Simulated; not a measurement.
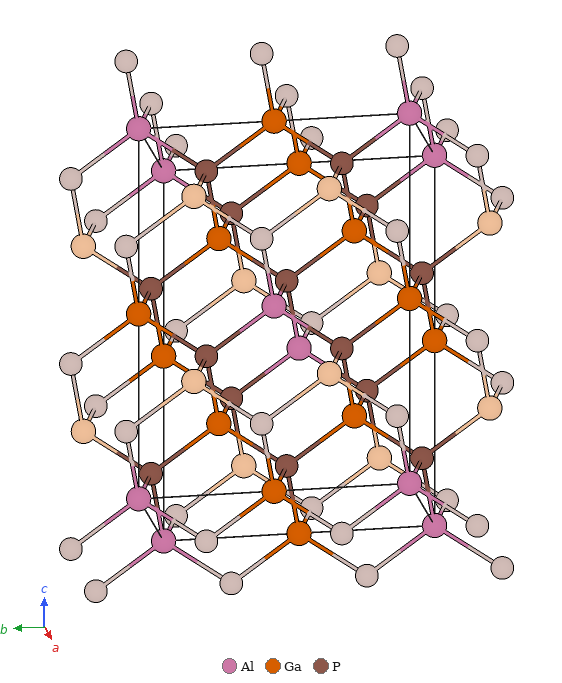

The crystal in a ball-and-stick representation, seen from a general direction. Atoms at the boundary of the conventional unit cell (the box) are drawn once for each face, edge or corner they touch. Atoms just outside the outline that bond to atoms inside are added, in fainter colours.

AlGa₃P₄, space group Amm2 (No. 38), a = 3.86 Å, b = 7.72 Å, c = 10.91 Å, α = 90.00°, β = 90.00°, γ = 90.00°.

Method used: unnamed code, difference of finished runs, DFT, HSE06, plane waves, PAW. It ran with E_cut = 420 eV.

Question: Is it conducting or gapped at this level?

Answer: A semiconductor at this level, with a gap of 2.26 eV.

The structure comes from a structure type filled with these elements by a generator (whether the compound takes this form wasn't checked). Earlier steps of the study, as a rule a relaxation of our own, may have changed the cell and positions, so they can lie some per cent off the listed ones. A calculation with the program used it as input.
